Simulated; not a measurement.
# Geometry relaxation, with input and output: Si3C (part 3 of 3)

Continued. System: Si3C (4 atoms in the cell). Method: DFT, r2SCAN, plane waves, PAW, no spin polarisation; cutoff 500 eV, 8×8×8 k-mesh, Fermi–Dirac smearing of 0.02 eV. The structure was built on a prototype by a generator. The geometry comes from this level: PBE.

Geometry of the input (Å; fractional positions):
```
1.6808  0.9704  5.9741
-1.6808  0.9704  5.9741
0.0000  -1.9409  5.9741
C  0.9992  -0.0008  -0.0008
Si 0.4949  0.4949  0.4949
Si 0.3636  0.3636  0.3636
Si 0.8923  0.8923  0.8923
```

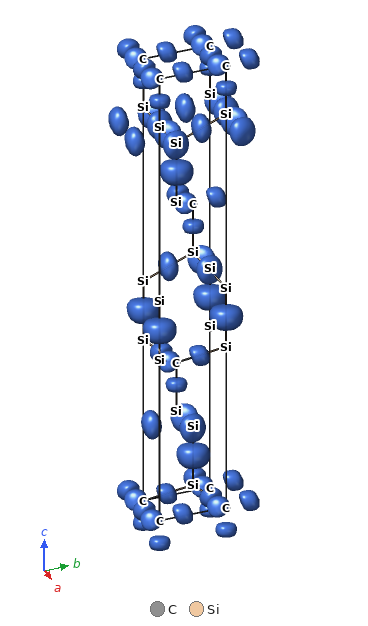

Fig. 1: Isosurface of the ELF at 0.85 (blue), seen slightly off an axis. Core shells and regions of very low density are left out. Sticks mark near contacts. The outline is the cell set on symmetry axes.

The r2SCAN relaxation behind this (4 atoms in its input) took 99 s (wall time) on 2 threads of AMD EPYC 7R43 (Zen 3), with a peak memory of 0.57 GiB. The host was shared, so the time is rough. The program was a development build.
